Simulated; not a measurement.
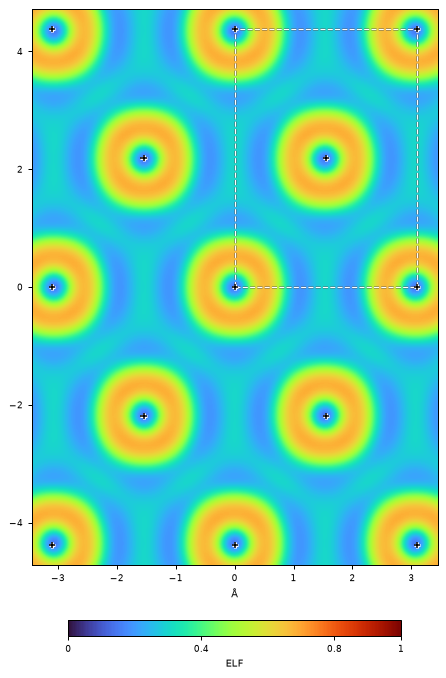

The electron localisation function on a plane through atoms (crosses mark nuclei in the plane).

Level of theory: DFT, PBE, plane waves (420 eV) with PAW, scalar-relativistic.

Candidates:
A. P, a = 2.73 Å, b = 2.73 Å, c = 10.20 Å, α = 90.00°, β = 90.00°, γ = 120.00°. Space group P6₃/mmc; set up as P, dhcp; a generated structure, not necessarily the stable one; changed on purpose from its base cell (volume × 1.12); computed pressure about −8 GPa in this cell.
B. Ru, a = 3.10 Å, b = 3.10 Å, c = 3.10 Å, α = 90.00°, β = 90.00°, γ = 90.00°. Space group Im-3m; set up as Ru, bcc; a generated structure, not necessarily the stable one; changed on purpose from its base cell (volume × 1.04); computed pressure about −10 GPa in this cell; computed without spin polarisation.
C. Pd, a = 2.69 Å, b = 8.78 Å, c = 2.72 Å, α = 90.00°, β = 90.00°, γ = 90.00°. Space group Cmcm; set up as Pd, beta-Sn type; a generated structure, not necessarily the stable one; a base cell at its own volume.

Which candidate gave the map?

Candidate B: Ru on the (11̄0) plane of the conventional cell, which holds Ru. Ru–Ru (2.68 Å): the ELF is about 0.30 at the midpoint.

Timing: 3 timed runs behind this (PBE equation of state) took 2.6 to 36 s of wall time each, on one thread of Intel Xeon Platinum 8259CL (Skylake/Cascade Lake). Launch command: `dft run input.yaml --threads 1 --pin off --max-ram 3584MiB --backend cpu --events-out ev --progress --plain --runs-dir out`. The hosts were shared, so the times are rough. The program was a development build.
